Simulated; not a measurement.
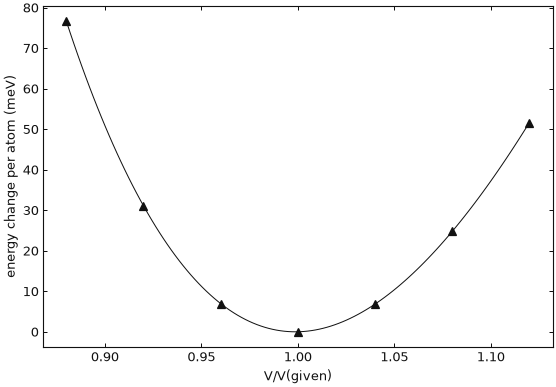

The picture above shows the energy change per atom against V/V(given).

Computed with an electronic-structure code: plane-wave DFT, scalar-relativistic PAW made under PBE with cores redone for the functional, no dispersion; the given relaxed cell is scaled uniformly, energy at zero smearing counts from the unscaled cell, pressure at the given Fermi-Dirac smearing is positive in compression. Level: RPBE, no spin polarisation.

Q: For which of these solids was it computed?
A. Si, P6/mmm (No. 191), 15.0 Å³/atom
B. V, Fd-3m (No. 227), 19.6 Å³/atom
C. Ir, P6_3/mmc (No. 194), 14.7 Å³/atom

A: A, Si: energy change per atom from 0.00 meV to 76.68 meV, V0 14.98 Å³/atom, B0 92.2 GPa. The others give: Ir, energy change per atom from 0 meV to 277 meV, V0 14.7 Å³/atom, B0 330 GPa; V, energy change per atom from 0.00 meV to 51.27 meV, V0 19.36 Å³/atom, B0 58 GPa.

Timing: 21 timed runs behind this (RPBE equation of state; inputs of 2 to 4 atoms) needed 1.3 to 4.3 s of wall time each (median 2.4 s), on 2 threads of Arm Neoverse V1 or Intel Xeon Platinum 8488C (Sapphire Rapids), where recorded. Some hosts were shared with other jobs. The program was a development build.
